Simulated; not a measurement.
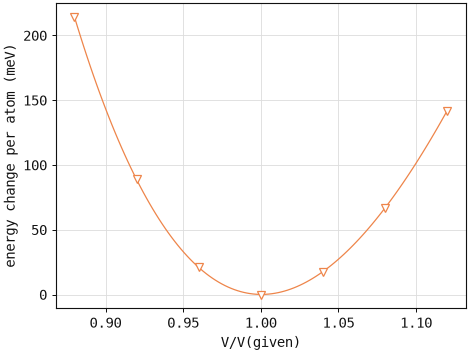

The plot gives the computed energy change per atom against V/V(given) for Mo, space group Fm-3m (No. 225).

Starting cell:
```xyz
1
Lattice="0.0000 2.0015 2.0015 2.0015 0.0000 2.0015 2.0015 2.0015 0.0000" Properties=species:S:1:pos:R:3 pbc="T T T"
Mo    0.0000    0.0000    0.0000
```

Calculation: plane-wave DFT, scalar-relativistic PAW made under PBE with cores redone for the functional, no dispersion; the given relaxed cell is scaled uniformly, energy at zero smearing counts from the unscaled cell, pressure at the given Fermi-Dirac smearing is positive in compression. Level: PBE, no spin polarisation.

wave cutoff 420 eV; smearing width 0.1 eV; k mesh 15×15×15.

V(given) is 16.04 Å³/atom.

This calculation gives: equilibrium volume 16.04 Å³/atom and bulk modulus 239 GPa.

Now the level changes from PBE to r2SCAN, each curve being scaled from that level's own relaxed cell. The second calculation uses wave cutoff 500 eV. How do these quantities change?

The equilibrium volume falls from 16.04 to 15.86 Å³/atom (−1.1 %) and the bulk modulus rises from 239 to 252 GPa (+5.4 %).

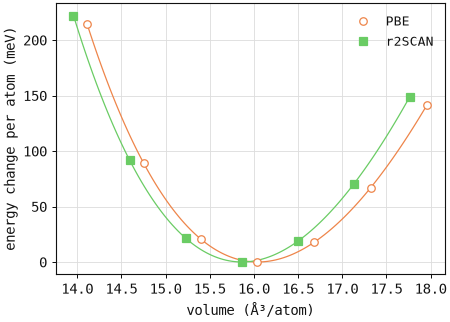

The two results together.

V0 and the bulk modulus come from third-order Birch–Murnaghan fits.

Wall time of the runs: PBE equation of state (7 runs), 1.8 to 2.9 s each; r2SCAN equation of state (7 runs), 4.9 to 7.8 s each. They ran on one thread of Intel Xeon Platinum 8259CL (Skylake/Cascade Lake). The times give a sense of scale, and aren't a controlled comparison. The hosts were shared, so the times are rough. The program was a development build.
